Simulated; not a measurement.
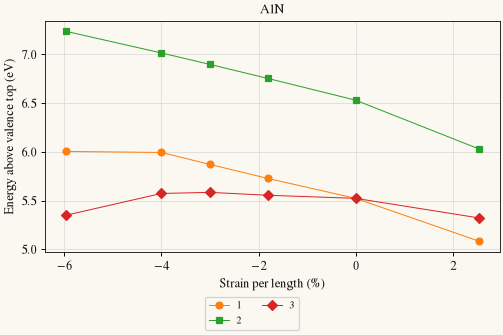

Lowest conduction level at each named k point, counted from the valence-band top at Γ. The curves are numbered.

System: rocksalt AlN, space group Fm-3m, 2 atoms in the primitive cell, relaxed with r2SCAN; unstrained, cubic a = 4.038 Å. The cell is strained along x with the other two lengths held; symmetry fixes the atoms. Points keep the names of the unstrained cell; those that the strain makes unlike carry their directions on the cubic axes x, y, z. Method: r2SCAN, built-in PAW set, no spin polarisation, no spin-orbit coupling, 10×10×10 k mesh, 500 eV cutoff, fixed occupations.

Which curve belongs to which k point: X [010]/[001], X [100] and Γ?

Answer. 1 is X [010]/[001]; 2 is Γ; 3 is X [100]. X [100] goes from 5.35 through a maximum of 5.58 eV near −3 % to 5.32 eV, X [010]/[001] falls by 0.92 eV and Γ falls by 1.21 eV.

How does the strain split the X points of the conduction band?

Answer. Unstrained, the X points are equivalent. At −5.97 % the lowest conduction level is 5.35 eV at X [100] and 6.00 eV at X [010]/[001] above the valence top, a splitting of 0.66 eV, or 110 meV for each 1 % of strain on average.

The strain splits the threefold valence top at Γ, and levels count from its highest part. The PAW data sets were made with another functional. LDA, GGA and most meta-GGA functionals understate gaps. The usual form of AlN is wurtzite.

Cost: 6 timed runs behind this (r2SCAN single point; inputs of 2 atoms) took 0.92 to 2.1 s of wall time each (median 1.4 s), on 2 to 4 threads of Arm Neoverse V1 (where recorded). Some hosts were shared, and the program was a development build.
